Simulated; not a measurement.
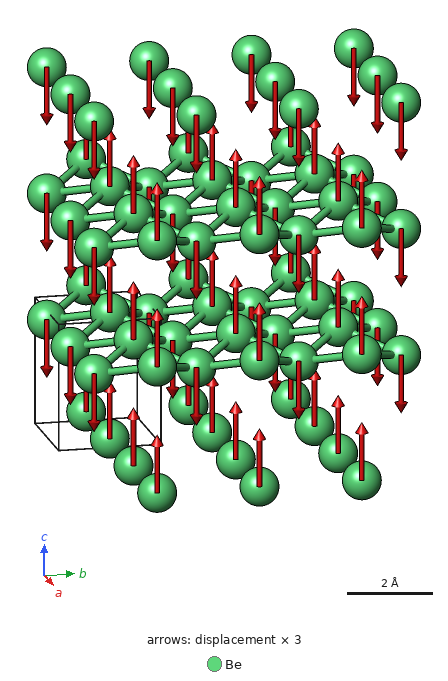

A relaxation of crystalline Be (a generated structure, set up in P4/nmm) (coarse preliminary run). The starting structure is drawn; red arrows show the displacements (the part carried along by the change of the cell is left out), magnified 3 times.

A ball-and-stick model of the cell of the calculation, repeated 3 × 3 × 3 with one cell outlined, seen slightly off an axis.

All numbers below come from DFT PBE, scalar-relativistic, plane waves, PAW. Set-up: plane-wave cutoff 420 eV; k-point mesh 8 × 8 × 6; occupations gaussian; smearing width 0.1 eV; no spin polarisation; cell and atoms relaxed; force threshold 0.04 eV/Å; at most 70 steps.

What did the optimiser do to the structure, and how much energy did it gain?

Answer. The energy falls by 1067 meV per atom in 5 accepted moves (6 points after the start). The largest force component goes from 2.7 to 0.002 eV/Å. Pressure: 29.53 GPa at the start and −0.01 GPa at the end. The SCF was repeated once at an unchanged geometry on a basis and grid sized afresh for the cell, which shifted the energy by 0.2 meV per atom at most. The largest moves relative to the cell, 0.48 Å, are those of Be atoms. Cell: a = b 2.474 → 2.434 Å (−1.6 %), c 3.083 → 2.643 Å (−14.3 %). Volume −17.0 %. Some distances before and after: Be–Be 3.177 → 2.170 Å, Be–Be 1.802 → 2.170 Å. New near contacts form: Be–Be (3.18 → 2.17 Å). Bond angles that change, for instance: Be–Be–Be 152.3° → 104.9°, Be–Be–Be 86.7° → 68.2°. The space group (tolerance 0.01 Å) goes from P4/nmm (No. 129) to I4/mmm (No. 139). Cost: 3.9 s on 1 thread of Arm Neoverse V2 (shared host), peak memory 0.26 GiB.
